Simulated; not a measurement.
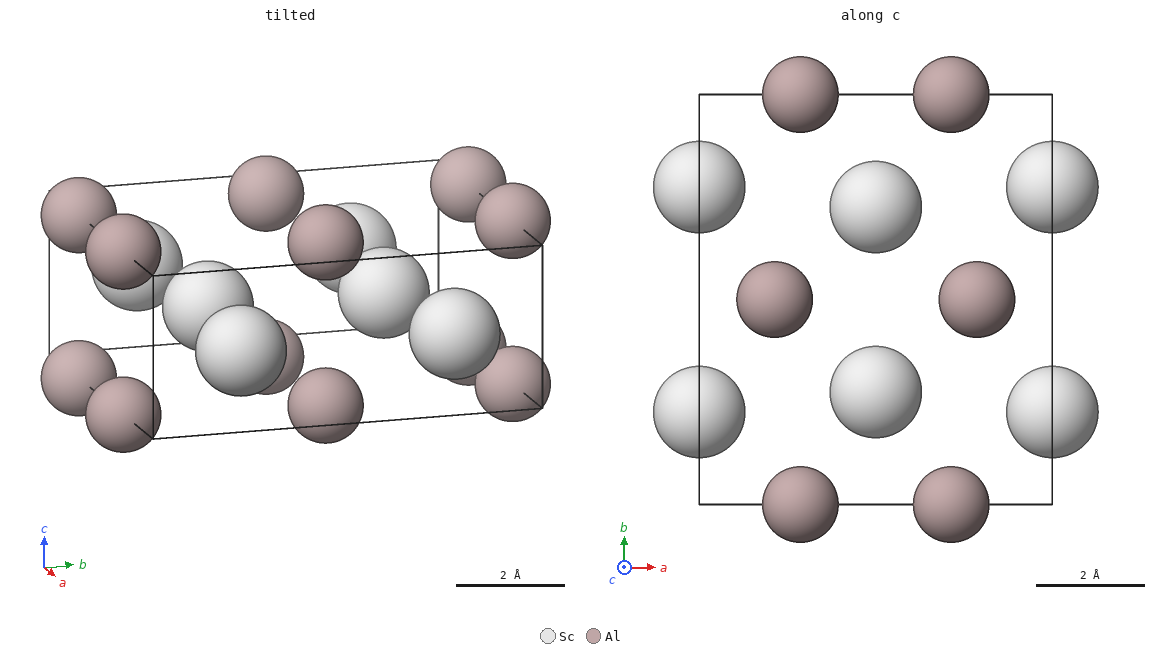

Structure drawing (spheres-only), viewed slightly off an axis and along the c axis. One conventional unit cell is framed, with atoms on its boundary repeated. Cell: a = 6.54 Å, b = 7.60 Å, c = 3.14 Å, α = 90.00°, β = 90.00°, γ = 90.00°.

The initial geometry was a structure type filled with these elements by a generator (whether the compound takes this form wasn't checked). Earlier steps of the study, as a rule a relaxation of our own, may have changed the cell and positions, so they can lie some per cent off the listed ones. A calculation with the program used it as input.

Summary of the structure:

Answer. The material is ScAl. Space group Cmmm (No. 65), lattice base-centred orthorhombic. In the cell are 4 Sc, 4 Al, which makes 4 formula units.

All computed values are from the program, DFT PBE, scalar-relativistic, plane waves, PAW. Settings: a basis cut at 420 eV, k-points about 0.14 Å⁻¹ apart, Gaussian smearing of 0.1 eV, no spin polarisation.

How large a gap does the method give, if there is one?

Answer. A metal: bands cross the Fermi level.

State the Bader charges by element.

Answer. Sc +1.16 e; Al -1.16 e.

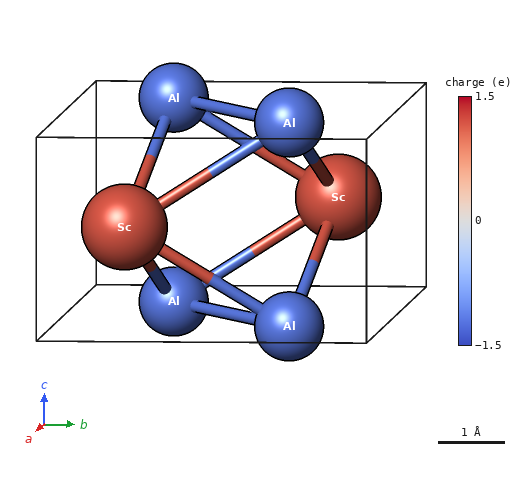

The atoms coloured by those charges. The run's cell of 4 atoms is drawn, so axes and origin can differ from the first picture.

Do the forces and the stress vanish for this geometry?

Answer. Yes. All forces vanish to within 0.01 eV/Å. The pressure is 0.0 GPa, close to zero.

Time and hardware: the PBE single point behind this (4 atoms in its input) needed 1.7 min of wall time on one thread of AMD EPYC 7R43 (Zen 3), with a peak memory of 0.75 GiB. The command was `dft run input.yaml --threads 1 --pin off --max-ram 2560MiB --backend cpu --events-out ev --progress --plain --runs-dir out`. The host was shared with other jobs. The program was a development build.
